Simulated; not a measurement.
**Band-structure calculation of AgBr**

AgBr (Fm-3m, 2 atoms in the cell), computed with DFT, PBE, all-electron LAPW, scalar-relativistic, no spin polarisation.

It belongs to a series of runs on one base structure; here: volume scaled by 0.9, LAPW. Figures and captions count atoms from 1; the log counts them from 0 in places.

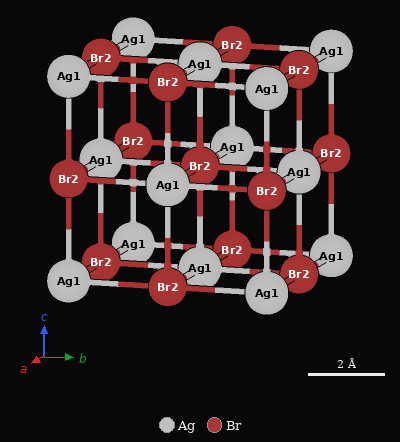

The input geometry (ball-and-stick view of the cell 4 times as large as that of the calculation, set on its symmetry axes, seen slightly off an axis; atoms are numbered from 1 in the order of the input).

**The input**
```yaml
crystal:
  lattice:
    - [0.0, 2.7710993572, 2.7710993572]
    - [2.7710993572, 0.0, 2.7710993572]
    - [2.7710993572, 2.7710993572, 0.0]
  atoms:
    - { symbol: Ag, position: [0.0, 0.0, 0.0] }
    - { symbol: Br, position: [0.5, 0.5, 0.5] }
kpoints:
  mp_grid: { grid: [9, 9, 9] }
  band_path:
    path:
      - [0.0, 0.0, 0.0]
      - [0.5, 0.0, 0.5]
      - [0.625, 0.25, 0.625]
      - [0.375, 0.375, 0.75]
      - [0.0, 0.0, 0.0]
      - [0.5, 0.5, 0.5]
      - [0.5, 0.25, 0.75]
      - [0.5, 0.0, 0.5]
    npoints: 6
scf:
  occupations: { method: fermi_dirac, width: 0.03 }
hamiltonian:
  xc: pbe
  pseudopotentials: { kind: all_electron, lapw: { basis_error: 0.001 } }
output:
  forces: true
  stress: true
  eigenvalues: true
  populations: true
```

Hardware: 1 thread of Intel Xeon (Sapphire Rapids), 16 GiB of memory available, shared host.

Launch command:
```bash
dft run input.yaml --threads 1 --pin off --max-ram 2048MiB --backend cpu --events-out ev --progress --plain --runs-dir out
```

**Log**
```
Ag: projections on atomic orbitals take those of the free atom 1s2 2s2 2p6 3s2 3p6 3d10 4s2 4p6 4d10 5s1, of charge +0.00 (hamiltonian.pseudopotentials.projection_atoms)
Br: projections on atomic orbitals take those of the free atom 1s2 2s2 2p6 3s2 3p6 3d10 4s2 4p5, of charge +0.00 (hamiltonian.pseudopotentials.projection_atoms)
LAPW: plane waves up to 7.845 Å⁻¹, error target 1.0e-3 eV per atom; small_component_spin mean_spin; Br in spheres of 1.311 Å, 25 of its electrons in bands, Dirac shells []; Ag in spheres of 1.460 Å, 19 of its electrons in bands, Dirac shells [] (how accurate: hamiltonian.pseudopotentials.lapw.basis_error, Limitations)
Engine: dft, x86_64-unknown-linux-gnu
Pseudopotentials: kind: all_electron
Pseudopotential: Ag, LAPW, valence charge 19, lapw/all_electron/scalar/gaussian/Ag, Koelling and Harmon's equation, gaussian nucleus
Pseudopotential: Br, LAPW, valence charge 25, lapw/all_electron/scalar/gaussian/Br, Koelling and Harmon's equation, gaussian nucleus
Functional definition: PBE
  parameter kappa = 0.804
  parameter beta = 0.06672455060314922
  exchange = pbe_x(kappa = kappa, mu = beta*pi^2/3)
  correlation = pbe_c(beta = beta)
Crystal: 2 atoms, lattice volume = 42.558 Å³
Basis set: ecut = 234.4896075654314 eV, 331 PW (Γ), exchange–correlation at level 2
Bands: 27, of which v1, the nominal top of the filled ones, is band 22 counted from 1 (21 counted from 0)
Symmetry: 48 space group operations
Space group: Fm-3m (ITA 225), of the structure as read, at distance tolerance 3.5e-5 Å
k-points: 35 of 729
Non-local potential: Ag, projectors of the file, none
Non-local potential: Br, projectors of the file, none
Initial density: superposition of atomic densities (chi_scale 0.1, normalization cell, long waves kept (reshape's long-wave potential 0.00 eV rms))
Initial wavefunctions: plane waves of lowest kinetic energy (no species holds an atomic orbital)
Functional: x = pbe(κ = 0.804, μ = 0.2195149727645171), c = pbe(β = 0.06672455060314922)
iter 1 solved again at ethr=4.73e-4 eV; its pass at ethr=1.00e-1 eV (dr2=2.08e-1 eV) is discarded
SCF iter   1: F=—  HF=-215582.021070 eV  |F-HF|=—  |Δ(HF+E_count)|=         —  Δρ=1.59e-2  dr2=2.09e-1  ethr=4.73e-4  ⟨swp⟩=2.6  Hψ=6077  notcnv=0
preconditioner: auto → none  [insulator: Δε(μ)=0.607 eV  Ē_g=11.876 eV  σ=0.030 eV  W_gap=1.00  n_scr=14 (ndim 8)  ℏωp=24.1 eV  f_vac=0.056  D(μ)=0.00/eV (n_scr^D=0)  ε∞_Penn≈5.1]
iter 2 solved again at ethr=6.34e-6 eV; its pass at ethr=4.73e-4 eV (dr2=2.79e-3 eV) is discarded
SCF iter   2: F=—  HF=-215581.931468 eV  |F-HF|=—  |Δ(HF+E_count)|=   8.96e-2  Δρ=3.06e-3  dr2=2.79e-3  ethr=6.34e-6  ⟨swp⟩=2.0  Hψ=4877  notcnv=0
SCF iter   3: F=—  HF=-215581.908567 eV  |F-HF|=—  |Δ(HF+E_count)|=   2.29e-2  Δρ=2.64e-3  dr2=3.95e-3  ethr=6.34e-6  ⟨swp⟩=3.0  Hψ=3145  notcnv=0
SCF iter   4: F=—  HF=-215581.908325 eV  |F-HF|=—  |Δ(HF+E_count)|=   2.42e-4  Δρ=8.96e-4  dr2=3.90e-4  ethr=6.34e-6  ⟨swp⟩=2.0  Hψ=2739  notcnv=0
SCF iter   5: F=—  HF=-215581.908468 eV  |F-HF|=—  |Δ(HF+E_count)|=   1.43e-4  Δρ=1.51e-4  dr2=6.84e-6  ethr=8.86e-7  ⟨swp⟩=2.1  Hψ=2746  notcnv=0
SCF iter   6: F=—  HF=-215581.908475 eV  |F-HF|=—  |Δ(HF+E_count)|=   6.94e-6  Δρ=3.89e-5  dr2=6.70e-7  ethr=1.55e-8  ⟨swp⟩=2.9  Hψ=2808  notcnv=0
SCF iter   7: F=-215581.908476 eV  HF=-215581.908476 eV  |F-HF|=1.48e-8  |Δ(HF+E_count)|=   9.77e-7  Δρ=3.61e-6  dr2=5.51e-9  ethr=1.52e-9  ⟨swp⟩=3.0  Hψ=2870  notcnv=0
SCF 1 converged in 7 iterations: F = -215581.908476 eV  dr2 = 5.51e-9
NSCF: frozen V_eff on 43 k-points
SCF converged after 7 iterations
Free energy (F): -215581.908476 eV
Harris-Foulkes:  -215581.908476 eV  (|F-HF|=1.48e-8)
Internal energy: -215581.908476 eV  (E = F + TS)
E sigma→0 (E₀):  -215581.908476 eV
Entropy (-TS):   -0.000000 eV (-0.000 meV/atom)
Fermi energy:    12.523445 eV
--- Per-component energies (eV) ---
  E_band       = -2134.663820
  E_kinetic    = 223961.703172
  E_xc         = -6579.949369
  E_electrostatic = -432963.662279  (all electrons and nuclei)
  E_smearing   = -0.000000  (= −TS)
  E_closure    = 0.000000  (closes the sum)
  E_atoms      = -215577.112466  (free atoms, spherical and without spin; not in F)
  Σ components = -215581.908476   (vs F -215581.908476, Δ=0.00e0)
  Basis errors (estimates in eV, not in F): energy 3.6e-4 per atom: plane waves 3.4e-4 (1.8e-4 summed), levels above the bands 1.4e-158, relativity 4.2e-8, radial functions 2.1e-5, core shells 3.6e-7; eigenvalues (radial functions only) 4.0e-6; not estimated: angular momenta, meshes, grids; target (lapw.basis_error) 1.0e-3; muffin-tin radii Br 1.311 Å, Ag 1.460 Å
--- Forces (eV/Å), atoms counted from 1 ---
  atom   1  Ag     0.00000000    -0.00000000     0.00000000
  atom   2  Br    -0.00000000     0.00000000     0.00000000
  max |Σ_I F_I| component: 1.47e-29 eV/Å
--- Stress (GPa, compression-positive) ---
        9.302865      -0.000000      -0.000000
       -0.000000       9.302865       0.000000
       -0.000000       0.000000       9.302865
  P = ⅓ Tr σ = 9.3029 GPa (93.029 kbar)
--- Band table (eV; the first three rows and the last of 35) ---
  k-point 0: bands = ["-220.2095", "-155.6257", "-155.6257", "-155.6257", "-78.3551", "-48.9221", "-48.9221", "-48.9208", "-48.9208", "-48.9208", "-41.8853", "-41.8853", "-41.8853", "-3.6692", "8.8512", "8.8512", "8.8512", "8.8546", "8.8546", "9.8230", "9.8230", "9.8230", "12.8396", "22.0476", "22.0476", "22.0476", "23.0198"]
  k-point 1: bands = ["-220.2095", "-155.6257", "-155.6257", "-155.6257", "-78.3551", "-48.9221", "-48.9221", "-48.9208", "-48.9208", "-48.9208", "-41.8857", "-41.8854", "-41.8854", "-3.6047", "8.4529", "8.4529", "8.5224", "8.8956", "8.8956", "9.5012", "10.2951", "10.2951", "13.6013", "20.8125", "21.8172", "21.8172", "23.3654"]
  k-point 2: bands = ["-220.2095", "-155.6257", "-155.6257", "-155.6257", "-78.3550", "-48.9221", "-48.9221", "-48.9207", "-48.9207", "-48.9207", "-41.8866", "-41.8855", "-41.8855", "-3.4335", "7.5246", "7.9011", "7.9011", "9.0102", "9.0102", "9.4285", "11.0388", "11.0388", "14.8909", "19.5187", "20.6703", "20.6703", "23.4455"]
  k-point 34: bands = ["-220.2095", "-155.6257", "-155.6257", "-155.6257", "-78.3549", "-48.9221", "-48.9221", "-48.9207", "-48.9207", "-48.9206", "-41.8875", "-41.8872", "-41.8864", "-2.9919", "7.0551", "7.3992", "7.5377", "9.3071", "9.3146", "9.5432", "9.6566", "10.4538", "16.0358", "18.9975", "19.6033", "20.4914", "24.8192"]
--- Löwdin populations: 2 sites ---
  site symbol       q [e]
     0     Ag     46.4859
     1     Br     35.4163
  spilling = 0.001193 (of n_electrons = 82.000000)
```

**File populations.tsv**
```
# site	symbol	l	j	q
# orbitals = lowdin
# n_electrons = 82.000000
# spilling = 0.001193
# projection_atom_Ag: 1s2 2s2 2p6 3s2 3p6 3d10 4s2 4p6 4d10 5s1
# projection_atom_Br: 1s2 2s2 2p6 3s2 3p6 3d10 4s2 4p5
0	Ag	0_1S	-	2.000000
0	Ag	0_2S	-	1.999986
0	Ag	0_3S	-	1.999779
0	Ag	0_4S	-	1.996048
0	Ag	0_5S	-	0.545661
0	Ag	1_2P	-	6.000000
0	Ag	1_3P	-	5.999997
0	Ag	1_4P	-	5.999522
0	Ag	2_3D	-	10.000000
0	Ag	2_4D	-	9.944907
1	Br	0_1S	-	1.999998
1	Br	0_2S	-	1.999913
1	Br	0_3S	-	1.998184
1	Br	0_4S	-	1.923294
1	Br	1_2P	-	5.999999
1	Br	1_3P	-	5.999634
1	Br	1_4P	-	5.495351
1	Br	2_3D	-	9.999903
```

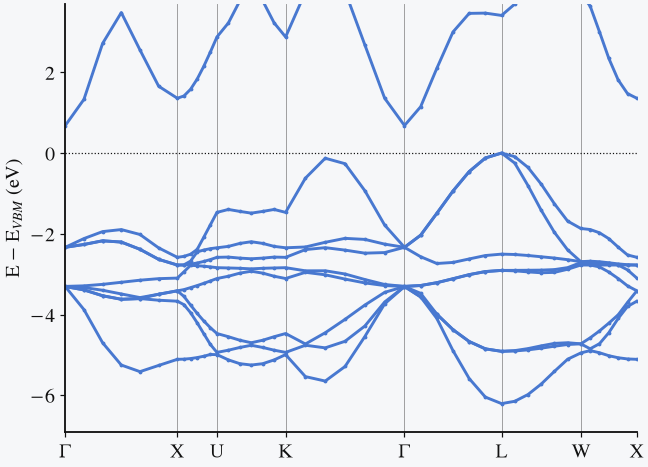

Band structure along Γ–X–U–K–Γ–L–W–X, with energies from the valence-band top. There is a gap of 0.68 eV on this path, indirect, from L to Γ.

**Key numbers**

```csv
quantity,value
outcome,converged
space group (tolerance 0.01 Å),Fm-3m (225)
electrons in bands,44
free energy,−215581.9085 eV
Fermi energy,12.523 eV
pressure,9.30 GPa
electronic character,gap of 0.68 eV
largest force (length of the vector),under 0.001 eV/Å
wall time,8.1 s
peak memory,0.33 GiB
```

**Notes**

The cell is under a pressure of 9.3 GPa at this level, so it is not at its volume of zero pressure.
